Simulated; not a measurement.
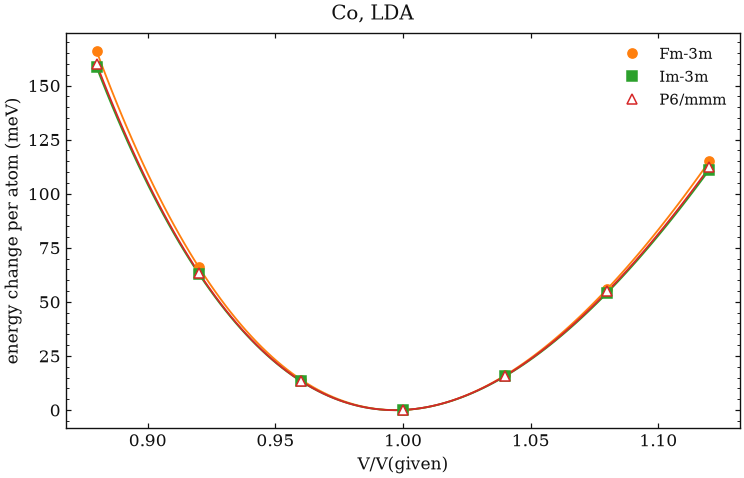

The figure shows the energy change per atom against V/V(given), with one curve for each structure, for Co. Each energy curve has its own zero, so the curves don't rank the structures.

Computed with an electronic-structure code: plane-wave DFT, scalar-relativistic PAW made under PBE with cores redone for the functional, no dispersion; the given relaxed cell is scaled uniformly, energy at zero smearing counts from the unscaled cell, pressure at the given Fermi-Dirac smearing is positive in compression. Level: LDA, no spin polarisation.

| setting | value |
| --- | --- |
| wave cutoff | 420 eV |
| smearing width | 0.1 eV |

Settings that differ: Fm-3m: k mesh 18×18×18; Im-3m: k mesh 18×18×18; P6/mmm: k mesh 11×11×15; V(given) differs: Fm-3m 9.61 Å³/atom, Im-3m 9.83 Å³/atom, P6/mmm 9.82 Å³/atom.

Give the values behind the plot as a table.

Fm-3m:
```
V/V(given)  energy change per atom (meV)
      0.88                           166
      0.92                            66
      0.96                            14
      1.00                             0
      1.04                            16
      1.08                            56
      1.12                           115
```

Im-3m:
```
V/V(given)  energy change per atom (meV)
      0.88                           158
      0.92                            63
      0.96                            13
      1.00                             0
      1.04                            16
      1.08                            54
      1.12                           111
```

P6/mmm:
```
V/V(given)  energy change per atom (meV)
      0.88                           160
      0.92                            64
      0.96                            13
      1.00                             0
      1.04                            16
      1.08                            55
      1.12                           112
```

Keep in mind: held non-magnetic: a magnetic state may lie lower.

Cost: 21 timed runs behind this took 0.75 to 3.8 s of wall time each (median 0.87 s), on 2 threads of various Arm Neoverse and Intel Xeon processors. The hosts were shared with other jobs. The program was a development build.
